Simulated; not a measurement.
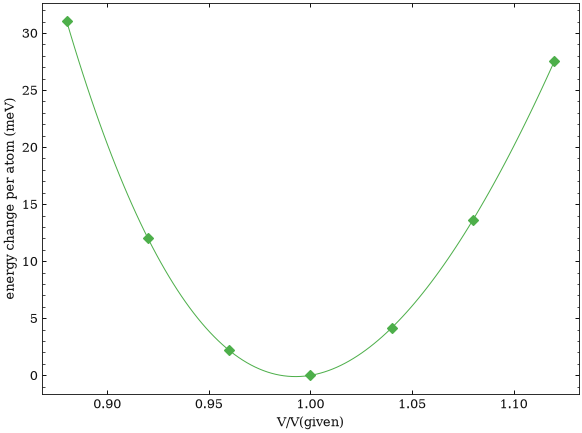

The figure shows the energy change per atom against V/V(given).

Method: plane-wave DFT, scalar-relativistic PAW made under PBE with cores redone for the functional, no dispersion; the given relaxed cell is scaled uniformly, energy at zero smearing counts from the unscaled cell, pressure at the given Fermi-Dirac smearing is positive in compression. Level: r2SCAN, no spin polarisation.

For which of these solids was it computed?
A. Sb, Fm-3m (No. 225), 27.2 Å³/atom
B. Yb, P6_3/mmc (No. 194), 35.1 Å³/atom
C. W, P6_3/mmc (No. 194), 16.3 Å³/atom

B, Yb: energy change per atom from 0.00 meV to 31.08 meV, V0 34.88 Å³/atom, B0 18.6 GPa. The others give: Sb, energy change per atom from 0.00 meV to 90.84 meV, V0 27.16 Å³/atom, B0 60.1 GPa; W, energy change per atom from 0 meV to 268 meV, V0 16.27 Å³/atom, B0 297 GPa.

Run times: 21 timed runs behind this (r2SCAN equation of state) took 5 to 66 s of wall time each (median 28 s), on one thread of Intel Xeon Platinum 8259CL (Skylake/Cascade Lake). The hosts were shared, so the times are rough. The program was a development build.
